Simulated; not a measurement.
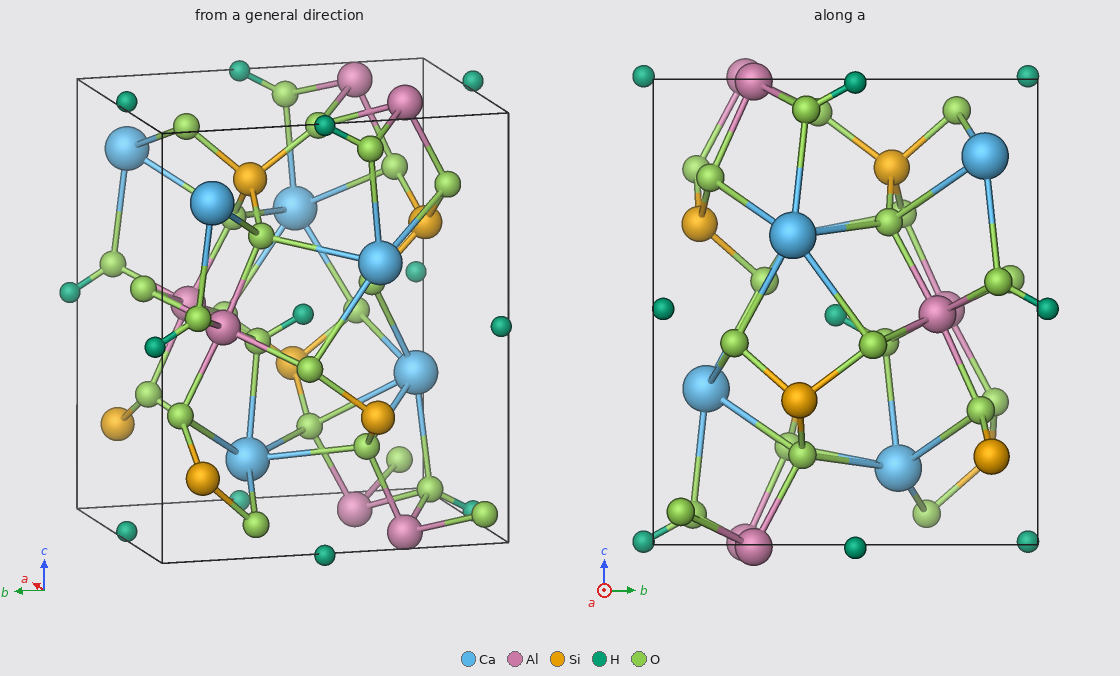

This ball-and-stick model is shown from a general direction and along the a axis. The wireframe shows the conventional unit cell.

Lattice: a = 5.74 Å, b = 7.12 Å, c = 8.63 Å, α = 90.00°, β = 90.00°, γ = 90.00°.

Connected in the drawing: Al–O up to 2.43 Å, Ca–O up to 3.06 Å, H–O up to 1.27 Å, O–Si up to 2.05 Å (cut-off distances).

The composition is CaAlSiHO₅.

### What is Al bonded to?

Six O in a distorted octahedral arrangement at about 1.9 to 2.1 Å.

### What lies around Si?

Each Si has four O in a distorted tetrahedral arrangement at about 1.6 to 1.7 Å.

### What is the topology of the bonding, in broad terms?

The bonds build a three-dimensional framework.

The cell started as a structure as deposited in the Crystallography Open Database. The cell was then strained or its atoms displaced on purpose. The program was used for an electronic-structure calculation on it.

Time and hardware: the run behind this (36 atoms in its input) took 1.9 min on one thread of Arm Neoverse V1. The host was shared with other jobs. The program was a development build.
